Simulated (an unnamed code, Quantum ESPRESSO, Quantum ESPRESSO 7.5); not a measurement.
**Ballistic transmission: C6 chain between two Bi chains**

Wanted: the transmission near the Fermi level and the conductance of this junction: C6 chain between two Bi chains.

Calculated with Quantum ESPRESSO 7.5; plane-wave DFT, LDA, PseudoDojo norm-conserving pseudopotentials (cross-check by the unnamed code with PAW datasets).

### 1. The starting structure

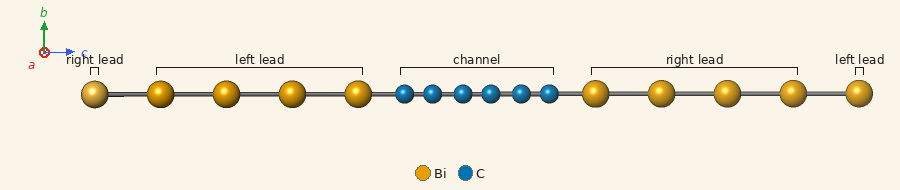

The cell as given, from the side, with the c axis across the page (bismuth orange, carbon blue). Some periodic images of atoms are drawn too.

The cell holds 14 atoms: 8 Bi and 6 C. Cell: a = 7.500 Å, b = 7.500 Å, c = 30.755 Å, α = 90.0°, β = 90.0°, γ = 90.0°. Regions: left lead, 4 atoms (4 Bi); channel, 6 atoms (6 C); right lead, 4 atoms (4 Bi). Vacuum lies along a and b. The structure is stacked along c, and the current runs across the ab planes.

Coordinates:

```cif
data_structure
_symmetry_space_group_name_H-M 'P 1'
_symmetry_Int_Tables_number 1
_cell_length_a 7.5000
_cell_length_b 7.5000
_cell_length_c 30.7546
_cell_angle_alpha 90.000
_cell_angle_beta 90.000
_cell_angle_gamma 90.000
_cell_volume 1729.95
loop_
_atom_site_label
_atom_site_type_symbol
_atom_site_fract_x
_atom_site_fract_y
_atom_site_fract_z
_atom_site_occupancy
Bi1 Bi 0.50000 0.50000 0.00000 1
Bi2 Bi 0.50000 0.50000 0.09429 1
Bi3 Bi 0.50000 0.50000 0.18859 1
Bi4 Bi 0.50000 0.50000 0.28288 1
C5 C 0.50000 0.50000 0.34929 1
C6 C 0.50000 0.50000 0.38928 1
C7 C 0.50000 0.50000 0.43286 1
C8 C 0.50000 0.50000 0.47285 1
C9 C 0.50000 0.50000 0.51642 1
C10 C 0.50000 0.50000 0.55641 1
Bi11 Bi 0.50000 0.50000 0.62282 1
Bi12 Bi 0.50000 0.50000 0.71712 1
Bi13 Bi 0.50000 0.50000 0.81141 1
Bi14 Bi 0.50000 0.50000 0.90571 1
```

### 2. Self-consistent run

One periodic cell holds a stretch of lead, the junction and more lead; the atoms stay as built.

scf.in reads:

```
&control
  prefix = 'scf'
  outdir = './out'
  pseudo_dir = './pseudo'
  calculation = 'scf'
  tprnfor = .true.
/
&system
  ibrav = 0
  nat = 14
  ntyp = 2
  ecutwfc = 74
  ecutrho = 296
  occupations = 'smearing'
  smearing = 'mv'
  degauss = 0.01
/
&electrons
  conv_thr = 1e-07
  mixing_beta = 0.25
  electron_maxstep = 120
  mixing_mode = 'local-TF'
/
ATOMIC_SPECIES
  Bi  208.9804  Bi.dojo-sr-lda-0.4.1-standard.upf
  C   12.0110  C.dojo-sr-lda-0.4.1-standard.upf
CELL_PARAMETERS angstrom
  7.50000000000000 0.00000000000000 0.00000000000000
  0.00000000000000 7.50000000000000 0.00000000000000
  0.00000000000000 0.00000000000000 30.75460000000000
ATOMIC_POSITIONS crystal
  Bi  0.500000000000 0.500000000000 0.000000000000
  Bi  0.500000000000 0.500000000000 0.094294837195
  Bi  0.500000000000 0.500000000000 0.188589674390
  Bi  0.500000000000 0.500000000000 0.282884511585
  C   0.500000000000 0.500000000000 0.349290837793
  C   0.500000000000 0.500000000000 0.389284854949
  C   0.500000000000 0.500000000000 0.432855572825
  C   0.500000000000 0.500000000000 0.472849589980
  C   0.500000000000 0.500000000000 0.516420307856
  C   0.500000000000 0.500000000000 0.556414325012
  Bi  0.500000000000 0.500000000000 0.622820651220
  Bi  0.500000000000 0.500000000000 0.717115488415
  Bi  0.500000000000 0.500000000000 0.811410325610
  Bi  0.500000000000 0.500000000000 0.905705162805
K_POINTS automatic
  1 1 3 0 0 0
```

Run with:

```sh
OMP_NUM_THREADS=1 mpirun -n 4 pw.x -nk 1 -in scf.in > scf.out
```

The program printed:

```text
Program PWSCF v.7.5 starts
[citation notice left out]

     Parallel version (MPI & OpenMP), running on       4 processor cores
     Number of MPI processes:                 4
     Threads/MPI process:                     1

     MPI processes distributed on     1 nodes
[...]
Current dimensions of program PWSCF are:
     Max number of different atomic species (ntypx) = 10
     Max number of k-points (npk) =  40000
     Max angular momentum in pseudopotentials (lmaxx) =  4
     Message from routine setup:
     using ibrav=0 with symmetry is DISCOURAGED, use correct ibrav instead

     R & G space division:  proc/nbgrp/npool/nimage =       4
     Subspace diagonalization in iterative solution of the eigenvalue problem:
     a serial algorithm will be used

     Parallelization info
     --------------------
     sticks:   dense  smooth     PW     G-vecs:    dense   smooth      PW
     Min        1177    1177    300               250919   250919   31790
     Max        1178    1178    301               250946   250946   31803
     Sum        4709    4709   1201              1003707  1003707  127183

     Using Slab Decomposition

     bravais-lattice index     =            0
     lattice parameter (alat)  =      14.1729  a.u.
     unit-cell volume          =   11674.2560 (a.u.)^3
     number of atoms/cell      =           14
     number of atomic types    =            2
     number of electrons       =       144.00
     number of Kohn-Sham states=           86
     kinetic-energy cutoff     =      74.0000  Ry
     charge density cutoff     =     296.0000  Ry
     scf convergence threshold =      1.0E-07
     mixing beta               =       0.2500
     number of iterations used =            8  local-TF  mixing
     Exchange-correlation= SLA  PW   NOGX NOGC
                           (   1   4   0   0   0   0   0)

     celldm(1)=  14.172946  celldm(2)=   0.000000  celldm(3)=   0.000000
     celldm(4)=   0.000000  celldm(5)=   0.000000  celldm(6)=   0.000000

     crystal axes: (cart. coord. in units of alat)
               a(1) = (   1.000000   0.000000   0.000000 )
               a(2) = (   0.000000   1.000000   0.000000 )
               a(3) = (   0.000000   0.000000   4.100613 )

     reciprocal axes: (cart. coord. in units 2 pi/alat)
               b(1) = (  1.000000  0.000000  0.000000 )
               b(2) = (  0.000000  1.000000  0.000000 )
               b(3) = (  0.000000  0.000000  0.243866 )

     PseudoPot. # 1 for Bi read from file:
     ./pseudo/Bi.dojo-sr-lda-0.4.1-standard.upf
     Pseudo is Norm-conserving + core correction, Zval = 15.0
     Generated using ONCVPSP code by D. R. Hamann
     Using radial grid of 1454 points,  6 beta functions with:
                l(1) =   0
                l(2) =   0
                l(3) =   1
                l(4) =   1
                l(5) =   2
                l(6) =   2

     PseudoPot. # 2 for C  read from file:
     ./pseudo/C.dojo-sr-lda-0.4.1-standard.upf
     Pseudo is Norm-conserving + core correction, Zval =  4.0
     Generated using ONCVPSP code by D. R. Hamann
     Using radial grid of 1234 points,  4 beta functions with:
                l(1) =   0
                l(2) =   0
                l(3) =   1
                l(4) =   1

     atomic species   valence    mass     pseudopotential
     Bi               15.00   208.98040     Bi( 1.00)
     C                 4.00    12.01100     C ( 1.00)

      8 Sym. Ops. (no inversion) found

   Cartesian axes

     site n.     atom                  positions (alat units)
         1        Bi     tau(   1) = (   0.5000000   0.5000000   0.0000000  )
         2        Bi     tau(   2) = (   0.5000000   0.5000000   0.3866667  )
         3        Bi     tau(   3) = (   0.5000000   0.5000000   0.7733333  )
         4        Bi     tau(   4) = (   0.5000000   0.5000000   1.1600000  )
         5        C      tau(   5) = (   0.5000000   0.5000000   1.4323067  )
         6        C      tau(   6) = (   0.5000000   0.5000000   1.5963067  )
         7        C      tau(   7) = (   0.5000000   0.5000000   1.7749733  )
         8        C      tau(   8) = (   0.5000000   0.5000000   1.9389733  )
         9        C      tau(   9) = (   0.5000000   0.5000000   2.1176400  )
        10        C      tau(  10) = (   0.5000000   0.5000000   2.2816400  )
        11        Bi     tau(  11) = (   0.5000000   0.5000000   2.5539467  )
        12        Bi     tau(  12) = (   0.5000000   0.5000000   2.9406133  )
        13        Bi     tau(  13) = (   0.5000000   0.5000000   3.3272800  )
        14        Bi     tau(  14) = (   0.5000000   0.5000000   3.7139467  )

     number of k points=     2  Marzari-Vanderbilt smearing, width (Ry)=  0.0100
                       cart. coord. in units 2pi/alat
        k(    1) = (   0.0000000   0.0000000   0.0000000), wk =   0.6666667
        k(    2) = (   0.0000000   0.0000000   0.0812887), wk =   1.3333333

     Dense  grid:  1003707 G-vectors     FFT dimensions: (  80,  80, 320)

     Estimated max dynamical RAM per process >     531.61 MB

     Estimated total dynamical RAM >       2.08 GB

     Initial potential from superposition of free atoms

     starting charge     143.9943, renormalised to     144.0000

     negative rho (up, down):  9.110E-07 0.000E+00
     Starting wfcs are   96 randomized atomic wfcs

     total cpu time spent up to now is        3.9 secs

     per-process dynamical memory:   316.6 Mb

     Self-consistent Calculation

     iteration #  1     ecut=    74.00 Ry     beta= 0.25
     Davidson diagonalization with overlap
     ethr =  1.00E-02,  avg # of iterations =  3.0

     total cpu time spent up to now is       14.5 secs

     total energy              =   -1381.89322563 Ry
     estimated scf accuracy    <       8.85999832 Ry

     iteration #  2     ecut=    74.00 Ry     beta= 0.25
[...]
negative rho (up, down):  5.553E-05 0.000E+00

[...]
total energy              =   -1381.03839795 Ry
     estimated scf accuracy    <       4.85393423 Ry

     iteration #  3     ecut=    74.00 Ry     beta= 0.25
[...]
total energy              =   -1381.46594681 Ry
     estimated scf accuracy    <       0.10255060 Ry

     iteration #  4     ecut=    74.00 Ry     beta= 0.25
[...]
c_bands:  1 eigenvalues not converged
[...]
total energy              =   -1381.45706154 Ry
     estimated scf accuracy    <       0.05065020 Ry

     iteration #  5     ecut=    74.00 Ry     beta= 0.25
[...]
total energy              =   -1381.46158772 Ry
     estimated scf accuracy    <       0.01152587 Ry

     iteration #  6     ecut=    74.00 Ry     beta= 0.25
[...]
negative rho (up, down):  6.980E-04 0.000E+00

[...]
total energy              =   -1381.46139560 Ry
     estimated scf accuracy    <       0.00603867 Ry

     iteration #  7     ecut=    74.00 Ry     beta= 0.25
[...]
negative rho (up, down):  7.976E-04 0.000E+00

[...]
total energy              =   -1381.46120473 Ry
     estimated scf accuracy    <       0.00394044 Ry

     iteration #  8     ecut=    74.00 Ry     beta= 0.25
[...]
negative rho (up, down):  2.984E-03 0.000E+00

[...]
total energy              =   -1381.46152186 Ry
     estimated scf accuracy    <       0.00169055 Ry

     iteration #  9     ecut=    74.00 Ry     beta= 0.25
[...]
negative rho (up, down):  3.689E-03 0.000E+00

[...]
total energy              =   -1381.46171142 Ry
     estimated scf accuracy    <       0.00042428 Ry

     iteration # 10     ecut=    74.00 Ry     beta= 0.25
[...]
negative rho (up, down):  1.539E-03 0.000E+00

[...]
total energy              =   -1381.46171297 Ry
     estimated scf accuracy    <       0.00011806 Ry

     iteration # 11     ecut=    74.00 Ry     beta= 0.25
[...]
negative rho (up, down):  9.082E-04 0.000E+00

[...]
total energy              =   -1381.46175452 Ry
     estimated scf accuracy    <       0.00006239 Ry

     iteration # 12     ecut=    74.00 Ry     beta= 0.25
[...]
negative rho (up, down):  2.179E-04 0.000E+00

[...]
total energy              =   -1381.46172682 Ry
     estimated scf accuracy    <       0.00004229 Ry

     iteration # 13     ecut=    74.00 Ry     beta= 0.25
[...]
negative rho (up, down):  3.264E-05 0.000E+00

[...]
total energy              =   -1381.46173716 Ry
     estimated scf accuracy    <       0.00007883 Ry

     iteration # 14     ecut=    74.00 Ry     beta= 0.25
[...]
total energy              =   -1381.46174009 Ry
     estimated scf accuracy    <       0.00001044 Ry

     iteration # 15     ecut=    74.00 Ry     beta= 0.25
[...]
total energy              =   -1381.46174228 Ry
     estimated scf accuracy    <       0.00000036 Ry

     iteration # 16     ecut=    74.00 Ry     beta= 0.25
[...]
total energy              =   -1381.46174258 Ry
     estimated scf accuracy    <       0.00000013 Ry

     iteration # 17     ecut=    74.00 Ry     beta= 0.25
[...]
End of self-consistent calculation

          k = 0.0000 0.0000 0.0000 (125647 PWs)   bands (ev):

   -25.3216 -25.3026 -25.1937 -25.0049 -24.9747 -24.9747 -24.9727 -24.9727
   -24.9187 -24.9072 -24.9072 -24.8114 -24.8114 -24.8110 -24.8110 -24.8067
   -24.8067 -24.8064 -24.7953 -24.7953 -24.7826 -24.7826 -24.7823 -24.7823
   -24.7767 -24.7767 -24.7501 -24.7497 -24.7350 -24.7346 -24.6491 -24.6490
   -24.6487 -24.6486 -24.6447 -24.6447 -24.6263 -24.6263 -24.5905 -24.5031
   -17.8455 -16.9669 -15.9144 -14.2899 -13.9954 -13.7253 -13.6757 -13.0478
   -13.0086 -12.2661 -11.9598 -11.4967 -10.9292  -7.1216  -7.0856  -7.0856
    -7.0409  -5.8731  -5.8731  -5.1427  -4.2925  -4.2925  -3.6460  -3.6234
    -3.6234  -3.4787  -3.4787  -3.0248  -3.0248  -2.7818  -2.7818  -2.0188
    -2.0188  -1.9707  -1.8574  -1.8574  -1.0408  -1.0408  -0.7663  -0.7663
    -0.0891   0.3481   0.3481   0.9445   1.1038   1.3271

          k = 0.0000 0.0000 0.0813 (125619 PWs)   bands (ev):

   -25.3216 -25.3026 -25.1937 -25.0049 -24.9747 -24.9747 -24.9727 -24.9727
   -24.9187 -24.9072 -24.9072 -24.8114 -24.8114 -24.8110 -24.8110 -24.8067
   -24.8067 -24.8064 -24.7953 -24.7953 -24.7826 -24.7826 -24.7823 -24.7823
   -24.7767 -24.7767 -24.7501 -24.7497 -24.7350 -24.7346 -24.6491 -24.6490
   -24.6487 -24.6486 -24.6447 -24.6447 -24.6263 -24.6263 -24.5905 -24.5031
   -17.8455 -16.9669 -15.9144 -14.2915 -13.9580 -13.8554 -13.5053 -13.2789
   -12.7794 -12.4169 -11.8261 -11.5624 -10.9202  -7.1336  -7.0856  -7.0856
    -7.0282  -5.8731  -5.8731  -5.1444  -4.2922  -4.2922  -3.6494  -3.6494
    -3.6441  -3.4057  -3.4057  -3.1534  -3.1534  -2.6114  -2.6114  -2.2608
    -2.2608  -1.9728  -1.6106  -1.6106  -1.2139  -1.2139  -0.6781  -0.6781
    -0.0866   0.3377   0.3377   0.9454   1.0994   1.3409

     the Fermi energy is    -2.1974 ev

!    total energy              =   -1381.46174266 Ry
     estimated scf accuracy    <       0.00000003 Ry
     smearing contrib. (-TS)   =      -0.00256751 Ry
     internal energy E=F+TS    =   -1381.45917515 Ry

     The total energy is F=E-TS. E is the sum of the following terms:
     one-electron contribution =   -1589.80002639 Ry
     hartree contribution      =     815.58797057 Ry
     xc contribution           =    -366.21788764 Ry
     ewald contribution        =    -241.02923169 Ry

     convergence has been achieved in  17 iterations

     Forces acting on atoms (cartesian axes, Ry/au):

     atom    1 type  1   force =     0.00000000    0.00000000    0.02649755
     atom    2 type  1   force =     0.00000000    0.00000000   -0.01214064
     atom    3 type  1   force =     0.00000000    0.00000000   -0.01902725
     atom    4 type  1   force =     0.00000000    0.00000000   -0.04205079
     atom    5 type  2   force =     0.00000000    0.00000000   -0.03298825
     atom    6 type  2   force =     0.00000000    0.00000000    0.11523869
     atom    7 type  2   force =     0.00000000    0.00000000   -0.10042871
     atom    8 type  2   force =     0.00000000    0.00000000    0.10042916
     atom    9 type  2   force =     0.00000000    0.00000000   -0.11523976
     atom   10 type  2   force =     0.00000000    0.00000000    0.03298738
     atom   11 type  1   force =     0.00000000    0.00000000    0.04205050
     atom   12 type  1   force =     0.00000000    0.00000000    0.01902791
     atom   13 type  1   force =     0.00000000    0.00000000    0.01213972
     atom   14 type  1   force =     0.00000000    0.00000000   -0.02649553

     Total force =     0.234239     Total SCF correction =     0.000198

[...]
=------------------------------------------------------------------------------=
   JOB DONE.
=------------------------------------------------------------------------------=
```

Run time: 3 min. Hardware: 4 MPI ranks of Arm Neoverse V2, shared host; peak memory 2.5 GiB.

Numbers from this step:

- free energy: -18795.7445 eV
- Fermi energy: -2.197 eV

The program's own clock; routines nest. Time by routine:

```tsv
routine	wall time (s)	calls
PWSCF	181.5	1
electrons	175.5	1
c_bands	135.4	17
cegterg	132.4	34
h_psi	91.97	197
fftw	69.14	16760
vloc_psi	63.3	197
mix_rho	24.18	17
sum_band	15.23	17
calbec	15.1	205
add_vuspsi	13.83	197
h_psi:calbec	13.78	197
ffts	13.61	1793
init_run	3.86	1
```

The run needed 17 iterations to bring the estimated error under 1e-07 Ry; the largest force on any atom, held or free, is 2.96 eV/Å.

[end of part 1 of 4]

[Logs are printed without paths, hosts, clocks, repeated set-up lines and the standing remarks that a program may print on its own settings, such as how far it seeks lower states.]

[Hosts, paths, dates, database ids (printed as entryN), source tags and the programs' standing remarks are cut or masked in the printed files.]

[Maps of the electrostatic potential energy from the unnamed code leave out the sawtooth potential of an applied field or a dipole correction, so their vacuum need not be flat; planar profiles and work functions include it.]
